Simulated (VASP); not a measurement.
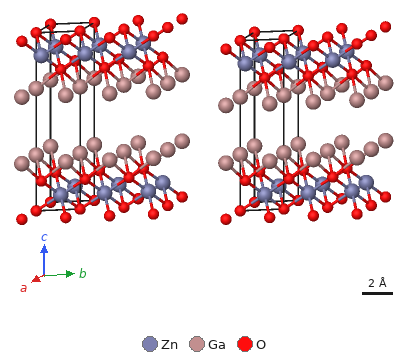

Two geometries of crystalline Zn2Ga2O3 (a generated structure, set up in P-3m1), drawn at one scale. One is the start of a relaxation, the other its converged end. Style: ball-and-stick. Shown: the cell of the calculation, repeated 2 × 3 × 1 with one cell outlined, slightly off an axis.

The calculation used Kohn-Sham DFT of a periodic cell, PBE, VASP PAW PBE potentials, recommended in VASP 6.6.1. (plane-wave cutoff 520 eV; k-point mesh 10 × 10 × 2; occupations gaussian; smearing width 0.03 eV; no spin polarisation)

### Which one is relaxed?

The right one is the relaxed one. The run lets cell and atoms move. Over 34 geometry steps the energy falls by 1.6 meV per atom. Largest force component: 0.08 eV/Å at the start, 0.0097 eV/Å at the end. Pressure: 0.12 GPa at the start and −0.08 GPa at the end. The largest moves relative to the cell, 0.21 Å, are those of Ga atoms. Largest moves by element: Ga 0.21 Å, O 0.14 Å, Zn 0.07 Å. The drawn cell changes as follows: a = b 3.081 → 3.068 Å (−0.4 %), c 12.519 → 11.960 Å (−4.5 %); the volume changes by −5.3 %. The space group stays P-3m1 (No. 164).

Limits of the set-up: without a dispersion correction the spacing of layers or molecules that only dispersion holds together is unreliable.

The PBE cell relaxation behind this (7 atoms in its input) needed 13 min on 4 MPI ranks of Intel Xeon Platinum 8488C (Sapphire Rapids). Launch command: `mpirun -np 4 vasp_std > vasp.out`. The host was shared with other jobs.
